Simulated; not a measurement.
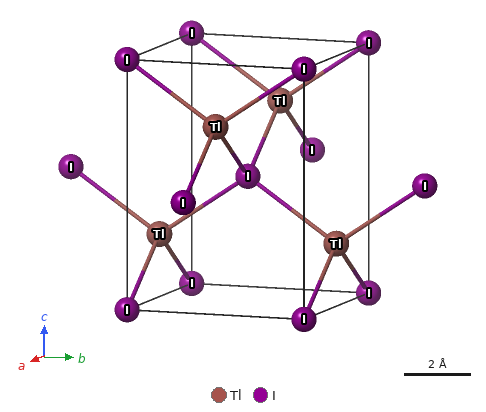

The structure above is drawn in ball-and-stick style and viewed slightly off an axis. The edges of the conventional unit cell are marked. Some neighbours outside the box are added. Cell: a = 5.71 Å, b = 5.71 Å, c = 7.67 Å, α = 90.00°, β = 90.00°, γ = 90.00°.

The cell started as a structure type filled with these elements by a generator (whether the compound takes this form wasn't checked). Earlier steps of the study may have refined or changed the cell and positions. It was run through an electronic-structure code as a DFT input.

> What structure is drawn here?

The material is TlI. It belongs to space group I-4m2 (No. 119) and has a body-centred tetragonal lattice. Content of the cell: 2 Tl, 2 I (Z = 2). Tl is coordinated by four I in a tetrahedral arrangement at about 3.4 Å. Each I atom has four Tl in a tetrahedral arrangement at about 3.4 Å around it. The bonds build a three-dimensional framework.

Run with an electronic-structure code, DFT PBE, scalar-relativistic, plane waves, PAW and these settings: a basis cut at 420 eV, k-points about 0.26 Å⁻¹ apart, Gaussian smearing of 0.02 eV, no spin polarisation.

> Does it come out as a metal, or with a gap?

A semiconductor at this level, with a gap of 2.60 eV, indirect.

> What charge does Bader's analysis assign to each element?

Tl +0.59 e; I -0.59 e.

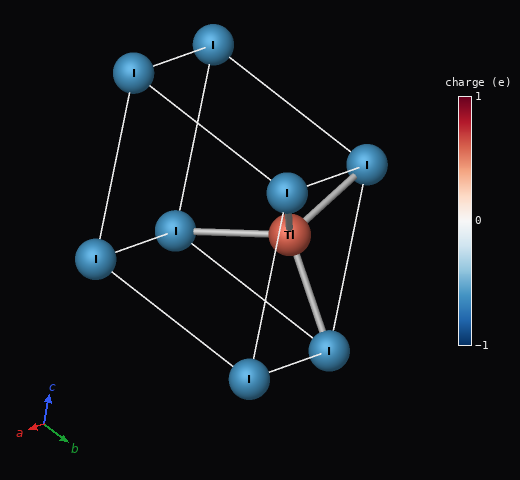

The atoms coloured by those charges. The run's cell of 2 atoms is drawn, so axes and origin can differ from the first picture.

> Are forces and stress small enough to call this relaxed?

Yes. All forces vanish to within 0.01 eV/Å. The pressure is 0.0 GPa, close to zero.

Run time: the PBE single point behind this (2 atoms in its input) needed 46 s of wall time on one thread of Arm Neoverse V1, with a peak memory of 0.47 GiB. Command: `dft run input.yaml --threads 1 --pin off --max-ram 2560MiB --backend cpu --events-out ev --progress --plain --runs-dir out`. The host was shared, and the program was a development build.
